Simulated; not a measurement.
**InP: geometry relaxation (part 1 of 2)**

- system: InP (Fm-3m, 2 atoms in the cell)
- method: DFT, r2SCAN, plane waves, PAW, no spin polarisation

The structure was built on a prototype by a generator. The geometry comes from this level: PBE. Figures and captions count atoms from 1; the log counts them from 0 in places.

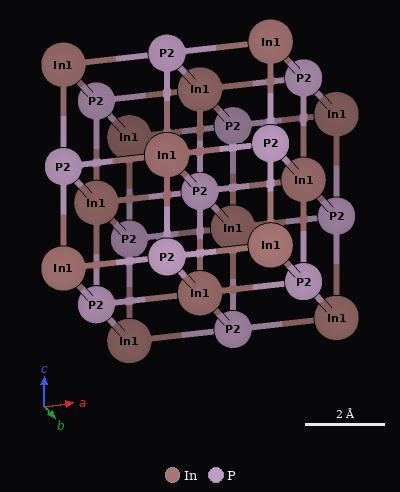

Fig. 1: The starting structure (ball-and-stick view of the cell 4 times as large as that of the calculation, set on its symmetry axes, seen at an oblique angle; atoms are numbered from 1 in the order of the input). Near neighbours in the crystal (not all of them lie inside the picture): In has 6 P at 2.77 Å; P has 6 In at 2.77 Å.

## Results in brief

| quantity | value |
| --- | --- |
| outcome | converged |
| space group (tolerance 0.01 Å) | Fm-3m (225) |
| electrons treated | 18 |
| free energy | −6371.1931 eV |
| Fermi energy | 9.603 eV |
| band gap | none (metallic) |
| pressure | −0.01 GPa |
| final volume | 41.38 Å³ |
| largest force (length of the vector) at the end | under 0.001 eV/Å |
| final cell | a = 3.883 Å, b = 3.883 Å, c = 3.883 Å, α = 60.00°, β = 60.00°, γ = 60.00° |
| hardware | 2 threads of Arm Neoverse V2, 24 GiB of memory available, shared host |
| wall time | 7.6 s (CPU time 14 s) |
| peak memory | 0.43 GiB |

## Notes

The electronic state found may not be the lowest one. Notes on the run: a screening estimate came out negative during mixing.

## Input file
```yaml
crystal:
  lattice:
    - [0.0, 2.7675098747, 2.7675098747]
    - [2.7675098747, 0.0, 2.7675098747]
    - [2.7675098747, 2.7675098747, 0.0]
  atoms:
    - { symbol: In, position: [0.0, 0.0, 0.0] }
    - { symbol: P, position: [0.5, 0.5, 0.5] }
kpoints:
  mp_grid: { grid: [8, 8, 8] }
hamiltonian:
  xc: r2scan
scf:
  occupations: { method: fermi_dirac, width: 0.02 }
relax:
  f_tol: 0.005
  cell: {}
output:
  write_density: true
  write_potential: true
  elf: true
  volumetric_format: npy
```

Run as:
```bash
dft run input.yaml --threads 2 --pin off --max-ram 2211MiB --backend cpu --events-out ev --progress --plain --runs-dir out
```

## Output
```
Engine: dft, aarch64-unknown-linux-gnu
Pseudopotentials: kind: paw
Pseudopotential: In, paw, valence charge 13, recommended cutoff 500 eV (meta_gga), In.paw
Pseudopotential: P, paw, valence charge 5, recommended cutoff 500 eV (meta_gga), P.paw
Functional definition: r2SCAN
  parameter k0 = 0.174
  parameter k1 = 0.065
  parameter a1 = 4.9479
  exchange = r2scan_x(k0 = k0, k1 = k1, a1 = a1)
  correlation = r2scan_c
Crystal: 2 atoms, lattice volume = 42.393 Å³
Basis set: ecut = 500 eV, 1067 PW (Γ), exchange–correlation on 120×120×120 points (64 copies of the dense FFT grid, shifted against one another)
Bands: 13, of which v1, the nominal top of the filled ones, is band 9 counted from 1 (8 counted from 0)
Symmetry: 48 space group operations
Space group: Fm-3m (ITA 225), of the structure as read, at distance tolerance 3.5e-5 Å
k-points: 29 of 512
Non-local potential: In, projectors of the file, l = 0: 2, l = 1: 2, l = 2: 2, l = 3: 2
Non-local potential: P, projectors of the file, l = 0: 2, l = 1: 2, l = 2: 2
PAW form: soft (Blöchl's): semilocal exchange-correlation on the pseudo side does not see the compensation charge
PAW frozen core: In, regenerated for the run's functional (the file was generated under x = pbe(κ = 0.804, μ = 0.2195149727645171), c = pbe(β = 0.06672455060314922))
PAW frozen core: P, regenerated for the run's functional (the file was generated under x = pbe(κ = 0.804, μ = 0.2195149727645171), c = pbe(β = 0.06672455060314922))
PAW one-centre angular grid: In, 590 points (default); XC on 289 of its mesh's 2783 points in the sphere
PAW one-centre angular grid: P, 302 points (default); XC on 160 Gauss nodes
Initial density: superposition of atomic densities (neutral atoms: chi_scale 0, normalization atom), corrected by the library's trained network
Initial wavefunctions: pseudopotential atomic-orbital guess
Functional: x = r2scan, c = r2scan; τ floored in thin density (d = 2e-4 eV/Å³)
SCF iter   1: F=—  HF=-6371.169215 eV  |F-HF|=—  |Δ(HF+E_count)|=         —  Δρ=8.22e-3  dr2=1.54e-2  dr2_τ=5.68e-3  ethr=1.77e-3  ⟨swp⟩=6.2  Hψ=2549  notcnv=0
preconditioner: auto → Kerker (q_TF=auto, 2.365 Å⁻¹)  [metal: Δε(μ)=0.013 eV  Ē_g=15.645 eV  σ=0.020 eV  W_gap=0.16  n_scr=14 (ndim 8)  ℏωp=24.2 eV  f_vac=0.000  D(μ)=1.15/eV (n_scr^D=8)]
SCF iter   2: F=—  HF=-6371.186343 eV  |F-HF|=—  |Δ(HF+E_count)|=   1.71e-2  Δρ=3.86e-3  dr2=3.82e-3  dr2_τ=1.29e-4  ethr=8.56e-5  ⟨swp⟩=3.3  Hψ=1022  notcnv=0
SCF iter   3: F=—  HF=-6371.186639 eV  |F-HF|=—  |Δ(HF+E_count)|=   2.96e-4  Δρ=1.17e-3  dr2=4.58e-4  dr2_τ=6.94e-6  ethr=2.12e-5  ⟨swp⟩=2.9  Hψ=712  notcnv=0
SCF iter   4: F=—  HF=-6371.186765 eV  |F-HF|=—  |Δ(HF+E_count)|=   1.26e-4  Δρ=2.16e-4  dr2=2.44e-5  dr2_τ=3.97e-7  ethr=2.55e-6  ⟨swp⟩=2.4  Hψ=647  notcnv=0
SCF iter   5: F=—  HF=-6371.186768 eV  |F-HF|=—  |Δ(HF+E_count)|=   2.98e-6  Δρ=2.62e-5  dr2=2.56e-7  dr2_τ=1.78e-8  ethr=1.36e-7  ⟨swp⟩=2.1  Hψ=620  notcnv=0
SCF iter   6: F=-6371.186768 eV  HF=-6371.186768 eV  |F-HF|=2.38e-9  |Δ(HF+E_count)|=   4.23e-8  Δρ=8.19e-6  dr2=3.07e-8  dr2_τ=6.86e-10  ethr=5.56e-10  ⟨swp⟩=9.8  Hψ=2312  notcnv=0
SCF 1 converged in 6 iterations: F = -6371.186768 eV  dr2 = 3.07e-8
  greatest PAW one-centre occupation: 0.983 electrons in one spin orbital (limit 2), on the In atom at site 0 (counted from 0), in its partial waves of l = 2
relax step   1: F+E_penalty+E_count = -6371.18676776 eV  Δ(F+E_penalty+E_count) = +0.000e0 eV  max|allowed force component| = 1.479e-30 eV/Å  Δτ_max = 0.0000 Å  P = -1.960 GPa  Ω = 42.393 Å³  (6 SCF iters, dr2 threshold 1.00e-7 eV, accepted)
Crystal: 2 atoms, lattice volume = 40.559 Å³
Basis set: ecut = 500 eV, 965 PW (Γ), exchange–correlation on 120×120×120 points (64 copies of the dense FFT grid, shifted against one another)
Initial density: handed on by an earlier stage of this run
Initial wavefunctions: those handed on with the density
iter 1 solved again at ethr=2.60e-6 eV; its pass at ethr=3.10e-3 eV (dr2=4.68e-4 eV) is discarded
SCF iter   1: F=—  HF=-6371.156205 eV  |F-HF|=—  |Δ(HF+E_count)|=         —  Δρ=9.01e-4  dr2=4.15e-4  dr2_τ=9.82e-3  ethr=2.60e-6  ⟨swp⟩=2.1  Hψ=3063  notcnv=0
preconditioner: auto → Kerker (q_TF=auto, 2.383 Å⁻¹)  [metal: Δε(μ)=0.012 eV  Ē_g=15.790 eV  σ=0.020 eV  W_gap=0.15  n_scr=14 (ndim 8)  ℏωp=24.7 eV  f_vac=0.000  D(μ)=1.00/eV (n_scr^D=8)]
SCF iter   2: F=—  HF=-6371.189058 eV  |F-HF|=—  |Δ(HF+E_count)|=   3.29e-2  Δρ=1.65e-3  dr2=1.78e-3  dr2_τ=1.61e-5  ethr=2.30e-6  ⟨swp⟩=3.0  Hψ=933  notcnv=0  recentre
SCF iter   3: F=—  HF=-6371.188983 eV  |F-HF|=—  |Δ(HF+E_count)|=   7.54e-5  Δρ=1.53e-3  dr2=1.53e-3  dr2_τ=1.07e-5  ethr=2.30e-6  ⟨swp⟩=1.0  Hψ=377  notcnv=0
SCF iter   4: F=—  HF=-6371.188907 eV  |F-HF|=—  |Δ(HF+E_count)|=   7.62e-5  Δρ=1.35e-3  dr2=1.13e-3  dr2_τ=1.10e-5  ethr=2.30e-6  ⟨swp⟩=1.0  Hψ=378  notcnv=0
SCF iter   5: F=—  HF=-6371.188910 eV  |F-HF|=—  |Δ(HF+E_count)|=   3.77e-6  Δρ=1.34e-3  dr2=1.12e-3  dr2_τ=1.16e-5  ethr=2.30e-6  ⟨swp⟩=1.0  Hψ=377  notcnv=0
SCF iter   6: F=—  HF=-6371.188912 eV  |F-HF|=—  |Δ(HF+E_count)|=   2.12e-6  Δρ=1.36e-3  dr2=1.15e-3  dr2_τ=1.18e-5  ethr=2.30e-6  ⟨swp⟩=1.0  Hψ=377  notcnv=0
SCF iter   7: F=—  HF=-6371.188921 eV  |F-HF|=—  |Δ(HF+E_count)|=   8.37e-6  Δρ=1.39e-3  dr2=1.21e-3  dr2_τ=1.26e-5  ethr=2.30e-6  ⟨swp⟩=1.0  Hψ=378  notcnv=0
SCF iter   8: F=—  HF=-6371.188903 eV  |F-HF|=—  |Δ(HF+E_count)|=   1.81e-5  Δρ=1.31e-3  dr2=1.07e-3  dr2_τ=1.10e-5  ethr=2.30e-6  ⟨swp⟩=1.1  Hψ=379  notcnv=0
SCF iter   9: F=—  HF=-6371.188858 eV  |F-HF|=—  |Δ(HF+E_count)|=   4.50e-5  Δρ=1.11e-3  dr2=7.68e-4  dr2_τ=7.65e-6  ethr=2.30e-6  ⟨swp⟩=1.2  Hψ=383  notcnv=0
SCF iter  10: F=—  HF=-6371.188824 eV  |F-HF|=—  |Δ(HF+E_count)|=   3.35e-5  Δρ=8.50e-4  dr2=4.64e-4  dr2_τ=6.36e-6  ethr=2.30e-6  ⟨swp⟩=1.1  Hψ=379  notcnv=0
SCF iter  11: F=—  HF=-6371.188741 eV  |F-HF|=—  |Δ(HF+E_count)|=   8.28e-5  Δρ=1.11e-4  dr2=3.99e-6  dr2_τ=9.28e-8  ethr=2.30e-6  ⟨swp⟩=2.0  Hψ=516  notcnv=0
SCF iter  12: F=—  HF=-6371.188744 eV  |F-HF|=—  |Δ(HF+E_count)|=   2.06e-6  Δρ=6.78e-5  dr2=8.20e-7  dr2_τ=6.75e-8  ethr=2.21e-8  ⟨swp⟩=2.1  Hψ=521  notcnv=0
SCF iter  13: F=-6371.188745 eV  HF=-6371.188745 eV  |F-HF|=1.53e-8  |Δ(HF+E_count)|=   1.38e-6  Δρ=9.64e-6  dr2=2.56e-8  dr2_τ=4.72e-9  ethr=1.11e-9  ⟨swp⟩=9.0  Hψ=2834  notcnv=0
The SCF converged. Along the directions that its mixing steps explored, a Ritz value of the dielectric operator 1 − χ₀K read negative at each of the last 4 readings (its real part and the size of its imaginary part sum to between -32 and -2.1).
SCF 2 converged in 13 iterations: F = -6371.188745 eV  dr2 = 2.56e-8
relax step   2: F+E_penalty+E_count = -6371.18874493 eV  Δ(F+E_penalty+E_count) = -1.977e-3 eV  max|allowed force component| = 5.095e-31 eV/Å  Δτ_max = 0.0000 Å  P = +1.814 GPa  Ω = 40.559 Å³  energy of the carried Pulay correction = +2.183e-4 eV  (13 SCF iters, dr2 threshold 2.00e-7 eV, accepted)
Crystal: 2 atoms, lattice volume = 41.420 Å³
iter 1 solved again at ethr=6.52e-7 eV; its pass at ethr=3.10e-3 eV (dr2=1.17e-4 eV) is discarded
SCF iter   1: F=—  HF=-6371.185992 eV  |F-HF|=—  |Δ(HF+E_count)|=         —  Δρ=4.59e-4  dr2=1.05e-4  dr2_τ=2.31e-3  ethr=6.52e-7  ⟨swp⟩=2.9  Hψ=3015  notcnv=0
preconditioner: auto → none  [insulator: Δε(μ)=0.117 eV  Ē_g=15.707 eV  σ=0.020 eV  W_gap=0.52  n_scr=14 (ndim 8)  ℏωp=24.5 eV  f_vac=0.000  D(μ)=0.99/eV (n_scr^D=8)  ε∞_Penn≈3.4]
SCF iter   2: F=—  HF=-6371.193258 eV  |F-HF|=—  |Δ(HF+E_count)|=   7.27e-3  Δρ=7.17e-4  dr2=3.27e-4  dr2_τ=3.83e-6  ethr=5.86e-7  ⟨swp⟩=3.0  Hψ=833  notcnv=0  recentre
SCF iter   3: F=—  HF=-6371.193228 eV  |F-HF|=—  |Δ(HF+E_count)|=   2.96e-5  Δρ=6.09e-4  dr2=2.20e-4  dr2_τ=1.96e-6  ethr=5.86e-7  ⟨swp⟩=1.0  Hψ=377  notcnv=0
SCF iter   4: F=—  HF=-6371.193232 eV  |F-HF|=—  |Δ(HF+E_count)|=   3.62e-6  Δρ=5.30e-4  dr2=1.78e-4  dr2_τ=1.87e-6  ethr=5.86e-7  ⟨swp⟩=1.1  Hψ=379  notcnv=0
SCF iter   5: F=—  HF=-6371.193227 eV  |F-HF|=—  |Δ(HF+E_count)|=   4.84e-6  Δρ=5.07e-4  dr2=1.58e-4  dr2_τ=1.62e-6  ethr=5.86e-7  ⟨swp⟩=1.1  Hψ=381  notcnv=0
SCF iter   6: F=—  HF=-6371.193227 eV  |F-HF|=—  |Δ(HF+E_count)|=   4.47e-7  Δρ=4.96e-4  dr2=1.53e-4  dr2_τ=1.55e-6  ethr=5.86e-7  ⟨swp⟩=1.2  Hψ=385  notcnv=0
SCF iter   7: F=—  HF=-6371.193219 eV  |F-HF|=—  |Δ(HF+E_count)|=   7.38e-6  Δρ=4.30e-4  dr2=1.15e-4  dr2_τ=1.15e-6  ethr=5.86e-7  ⟨swp⟩=1.2  Hψ=384  notcnv=0
SCF iter   8: F=—  HF=-6371.193214 eV  |F-HF|=—  |Δ(HF+E_count)|=   5.62e-6  Δρ=3.73e-4  dr2=8.66e-5  dr2_τ=8.86e-7  ethr=5.86e-7  ⟨swp⟩=1.3  Hψ=388  notcnv=0
SCF iter   9: F=—  HF=-6371.193209 eV  |F-HF|=—  |Δ(HF+E_count)|=   4.78e-6  Δρ=3.20e-4  dr2=6.23e-5  dr2_τ=5.99e-7  ethr=4.81e-7  ⟨swp⟩=1.1  Hψ=380  notcnv=0
SCF iter  10: F=—  HF=-6371.193212 eV  |F-HF|=—  |Δ(HF+E_count)|=   3.30e-6  Δρ=2.20e-4  dr2=3.25e-5  dr2_τ=3.88e-7  ethr=3.46e-7  ⟨swp⟩=1.3  Hψ=387  notcnv=0
SCF iter  11: F=—  HF=-6371.193207 eV  |F-HF|=—  |Δ(HF+E_count)|=   5.64e-6  Δρ=1.71e-5  dr2=3.55e-8  dr2_τ=1.04e-8  ethr=1.81e-7  ⟨swp⟩=2.0  Hψ=501  notcnv=0
SCF iter  12: F=—  HF=-6371.193204 eV  |F-HF|=—  |Δ(HF+E_count)|=   2.99e-6  Δρ=1.10e-5  dr2=1.50e-8  dr2_τ=4.02e-9  ethr=1.97e-10  ⟨swp⟩=3.0  Hψ=689  notcnv=0
SCF iter  13: F=—  HF=-6371.193204 eV  |F-HF|=—  |Δ(HF+E_count)|=   2.21e-8  Δρ=4.91e-6  dr2=4.71e-9  dr2_τ=5.08e-10  ethr=8.33e-11  ⟨swp⟩=2.3  Hψ=598  notcnv=0
SCF iter  14: F=—  HF=-6371.193204 eV  |F-HF|=—  |Δ(HF+E_count)|=   2.26e-9  Δρ=1.38e-6  dr2=6.30e-10  dr2_τ=2.24e-11  ethr=2.62e-11  ⟨swp⟩=3.0  Hψ=662  notcnv=0
SCF iter  15: F=-6371.193204 eV  HF=-6371.193204 eV  |F-HF|=1.82e-12  |Δ(HF+E_count)|=  3.73e-11  Δρ=2.03e-7  dr2=9.03e-12  dr2_τ=2.59e-12  ethr=1.00e-12  ⟨swp⟩=5.4  Hψ=1927  notcnv=0
SCF 3 converged in 15 iterations: F = -6371.193204 eV  dr2 = 9.03e-12
relax step   3: F+E_penalty+E_count = -6371.19320371 eV  Δ(F+E_penalty+E_count) = -4.459e-3 eV  max|allowed force component| = 6.081e-31 eV/Å  Δτ_max = 0.0000 Å  P = -0.079 GPa  Ω = 41.420 Å³  energy of the carried Pulay correction = +1.146e-4 eV  (15 SCF iters, accepted)
Crystal: 2 atoms, lattice volume = 41.384 Å³
iter 1 solved again at ethr=1.91e-9 eV; its pass at ethr=3.10e-3 eV (dr2=3.43e-7 eV) is discarded
SCF iter   1: F=—  HF=-6371.193204 eV  |F-HF|=—  |Δ(HF+E_count)|=         —  Δρ=1.85e-5  dr2=1.73e-7  dr2_τ=4.03e-6  ethr=1.91e-9  ⟨swp⟩=3.0  Hψ=2746  notcnv=0
preconditioner: auto → Kerker (q_TF=auto, 2.375 Å⁻¹)  [metal: Δε(μ)=0.098 eV  Ē_g=15.706 eV  σ=0.020 eV  W_gap=0.50  n_scr=14 (ndim 8)  ℏωp=24.5 eV  f_vac=0.000  D(μ)=1.00/eV (n_scr^D=8)]
SCF iter   2: F=—  HF=-6371.193218 eV  |F-HF|=—  |Δ(HF+E_count)|=   1.32e-5  Δρ=3.41e-5  dr2=7.77e-7  dr2_τ=7.50e-9  ethr=9.62e-10  ⟨swp⟩=3.0  Hψ=709  notcnv=0  recentre
preconditioner: auto → none  [insulator: Δε(μ)=0.099 eV  Ē_g=15.706 eV  σ=0.020 eV  W_gap=0.50  n_scr=14 (ndim 8)  ℏωp=24.5 eV  f_vac=0.000  D(μ)=1.00/eV (n_scr^D=8)  ε∞_Penn≈3.4]
SCF iter   3: F=—  HF=-6371.193218 eV  |F-HF|=—  |Δ(HF+E_count)|=   9.74e-8  Δρ=2.62e-5  dr2=4.16e-7  dr2_τ=3.69e-9  ethr=9.62e-10  ⟨swp⟩=2.1  Hψ=446  notcnv=0
SCF iter   4: F=—  HF=-6371.193218 eV  |F-HF|=—  |Δ(HF+E_count)|=   3.84e-9  Δρ=2.21e-5  dr2=3.00e-7  dr2_τ=3.13e-9  ethr=9.62e-10  ⟨swp⟩=1.0  Hψ=378  notcnv=0
SCF iter   5: F=—  HF=-6371.193218 eV  |F-HF|=—  |Δ(HF+E_count)|=   9.28e-9  Δρ=1.96e-5  dr2=2.40e-7  dr2_τ=2.40e-9  ethr=9.62e-10  ⟨swp⟩=1.1  Hψ=381  notcnv=0
SCF iter   6: F=—  HF=-6371.193218 eV  |F-HF|=—  |Δ(HF+E_count)|=   1.50e-8  Δρ=1.60e-5  dr2=1.51e-7  dr2_τ=1.46e-9  ethr=9.62e-10  ⟨swp⟩=1.1  Hψ=384  notcnv=0
SCF iter   7: F=—  HF=-6371.193217 eV  |F-HF|=—  |Δ(HF+E_count)|=   1.76e-8  Δρ=6.93e-6  dr2=3.01e-8  dr2_τ=2.87e-10  ethr=8.38e-10  ⟨swp⟩=1.5  Hψ=421  notcnv=0
SCF iter   8: F=—  HF=-6371.193217 eV  |F-HF|=—  |Δ(HF+E_count)|=   4.32e-9  Δρ=6.78e-7  dr2=3.02e-10  dr2_τ=5.13e-12  ethr=1.67e-10  ⟨swp⟩=2.0  Hψ=497  notcnv=0
SCF iter   9: F=-6371.193217 eV  HF=-6371.193217 eV  |F-HF|=8.19e-12  |Δ(HF+E_count)|=  7.55e-11  Δρ=5.23e-8  dr2=1.67e-12  dr2_τ=4.99e-14  ethr=1.00e-12  ⟨swp⟩=5.5  Hψ=1916  notcnv=0
SCF 4 converged in 9 iterations: F = -6371.193217 eV  dr2 = 1.67e-12
```
